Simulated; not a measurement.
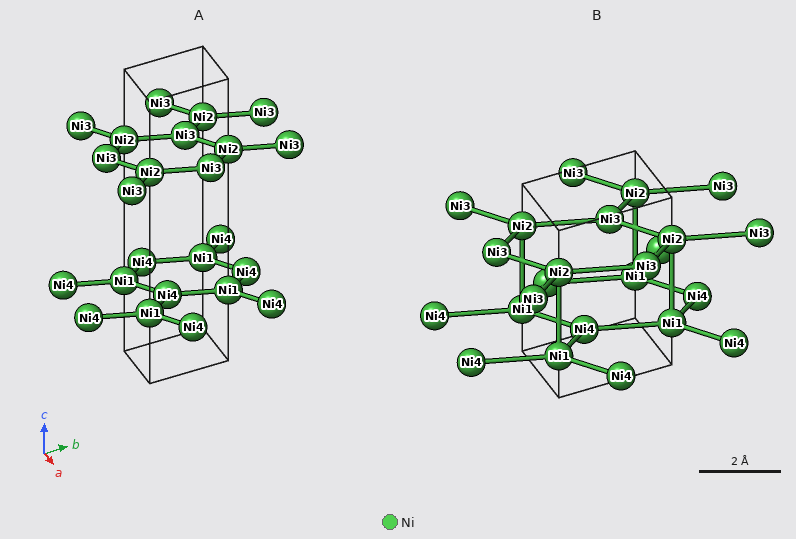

Two geometries of a crystal of Ni (built on the graphite_194 type) (coarse preliminary run), drawn at one scale. One is the start of a relaxation, the other its converged end. Style: ball-and-stick. Shown: the cell of the calculation, from a free direction.

The calculation used an electronic-structure code, DFT PBE, scalar-relativistic, plane waves, PAW. (plane-wave cutoff 420 eV; k-point mesh 9 × 9 × 4; occupations gaussian; smearing width 0.1 eV; collinear spin; cell and atoms relaxed; force threshold 0.04 eV/Å; at most 70 steps)

Which one is relaxed?

Answer. Structure B is the relaxed one. Case: graphite type (P6_3/mmc, No. 194). The atoms keep their places relative to the cell (all moves are under 0.005 Å). Cell: a = b 2.686 → 3.856 Å (+43.6 %), c 7.315 → 4.339 Å (−40.7 %). Volume +22.3 %. Some distances before and after: Ni1–Ni2 3.657 → 2.170 Å, Ni1–Ni4 1.551 → 2.226 Å. New near contacts form: Ni1–Ni2 (3.66 → 2.17 Å). The space group stays P6_3/mmc (No. 194). After 19 accepted moves (22 points after the start) the energy has fallen by 36.822 eV per cell of the calculation. All forces vanish by symmetry, so only the cell relaxes. Pressure: 305.69 GPa at the start and 0.25 GPa at the end. At 3 points the geometry stayed and the basis and grid were re-selected for the new cell (energy shift of 1.894 eV per cell of the calculation at most each time). The program noted that the starting moments weren't kept. The run may lie on a higher electronic state than the lowest, so the end point isn't shown to be the ground-state structure.

The PBE cell relaxation behind this (4 atoms in its input) needed 6 min of wall time on one thread (processor not recorded). The program was a development build.
